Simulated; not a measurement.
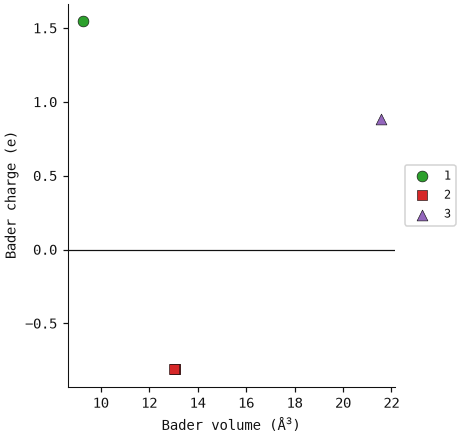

Bader charges of the atoms (positive: electrons lost), against the volumes of their basins.

Structure: RbFeF₃, space group Pm-3m (No. 221), 5 atoms in the cell, a structure borrowed from another compound.

Level of theory: DFT with PBE, PAW plane waves, Ueff = 3.01 eV on Fe d, spin-polarised, 6×6×6 k mesh, Fermi-Dirac smearing of 0.1 eV.

Question: Which number is which element?

Answer: 1 is Fe; 2 is F; 3 is Rb. The Bader charges are Fe +1.55 e, Rb +0.88 e and F −0.81 e.

The structure was built from a prototype or by substitution, so it need not be a known phase. The cell is at 7 GPa in this functional.

Cost: the run behind this (5 atoms in its input) needed 2.4 min on one thread (processor not recorded). The program was a development build.
